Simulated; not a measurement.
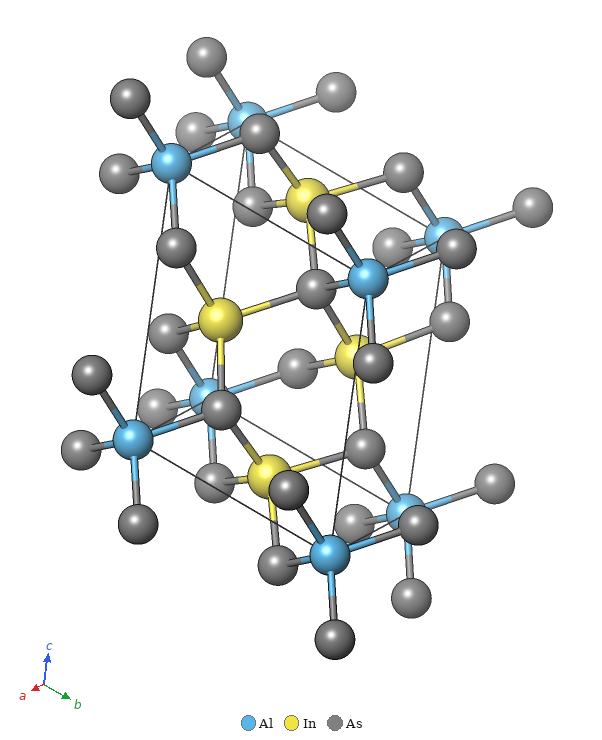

The crystal in a ball-and-stick representation, seen slightly off an axis. The cell (the run's own, in a reduced setting) is drawn as a box. Some neighbours outside the box are added.

```xyz
8
Lattice="6.0645 0.0000 0.0000 0.0000 6.0645 0.0000 -3.0322 -3.0322 6.0594" Properties=species:S:1:pos:R:3 pbc="T T T"
Al    0.0000    0.0000    0.0000
In    3.0322    0.0000    3.0297
In    0.0000    0.0000    6.0594
In    0.0000    3.0322    3.0297
As   -1.5966   -1.5966    4.6103
As    4.6289    1.4356    1.4490
As    1.5966    1.5966    4.6103
As    1.4356    4.6289    1.4490
```

Electronic-structure method: DFT LDA, scalar-relativistic, plane waves, PAW. Parameters: E_cut = 420 eV, k-points about 0.15 Å⁻¹ apart, Gaussian smearing of 0.1 eV, no spin polarisation.

Q: Predict the Bader charges.

A: Al +1.83 e; In +0.66 e; As -0.95 e.

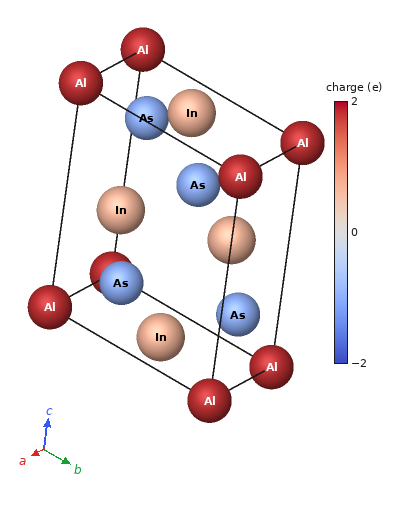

The atoms coloured by those charges.

Origin of the cell: a structure type filled with these elements by a generator (whether the compound takes this form wasn't checked). Earlier steps of the study, as a rule a relaxation of our own, may have changed the cell and positions, so they can lie some per cent off the listed ones. It went into a calculation with the program.

Time and hardware: the LDA single point behind this (8 atoms in its input) needed 80 s of wall time on 4 threads of Intel Xeon 6975P-C (Granite Rapids), with a peak memory of 2.1 GiB. Command: `dft run input.yaml --threads 4 --pin off --max-ram 8192MiB --backend cpu --events-out ev --progress --plain --runs-dir out`. The host was shared, so the time is rough. The program was a development build.
